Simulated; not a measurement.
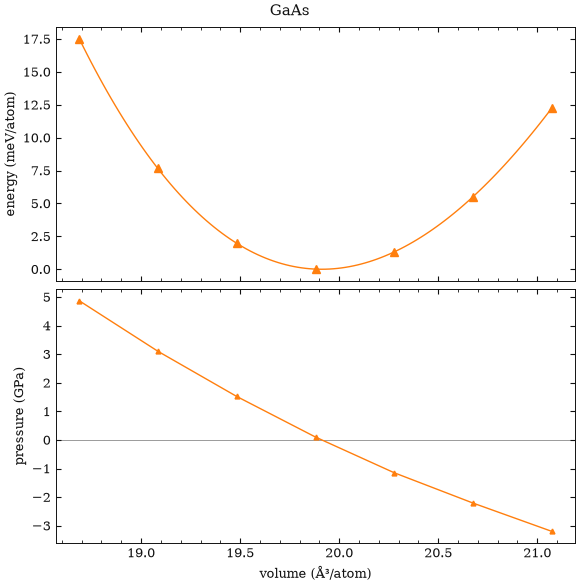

Calculation: plane-wave DFT, no spin polarisation; energies at scaled volumes of the given cell, shape and fractions fixed, counted from the fit's minimum, third-order Birch-Murnaghan fit. Level: PBE.

- k mesh: 7×7×10
- occupations: Fermi–Dirac
- smearing width: 0.05 eV
- potentials: built-in PAW
- wave cutoff: 420 eV
- density cutoff: 1680 eV

Structure:
```xyz
2
Lattice="3.8101 0.0000 0.0000 0.0000 3.8101 0.0000 0.0000 0.0000 2.7389" Properties=species:S:1:pos:R:3 pbc="T T T"
Ga    1.9051    1.9051    1.3695
As    0.0000    0.0000    1.3695
```

Energy and pressure against volume for GaAs, space group P4/mmm (No. 123) (cell built by us, not taken from a database).

A third-order Birch–Murnaghan fit gives V0 = 19.91 Å³/atom, B0 = 65.3 GPa and B′ = 5.3. The energy is 17.51 meV/atom at volume 18.69 Å³/atom and 12.25 meV/atom at 21.07 Å³/atom; the lowest computed point is at volume 19.88 Å³/atom (−0.01 meV/atom), in a single well. The pressure falls from 4.87 GPa at volume 18.69 Å³/atom to −3.20 GPa at 21.07 Å³/atom, and changes sign near 19.91 Å³/atom.

Limits of the calculation: the atomic fractions, and in a volume scan the shape, are frozen while scaling, which makes layered, chain and framework solids too stiff.

Time and hardware: a run of the PBE equation of state behind this (2 atoms in its input) took 15 s (wall time) on one thread of Intel Xeon at 2.3 GHz. The host was shared, and the program was a development build.
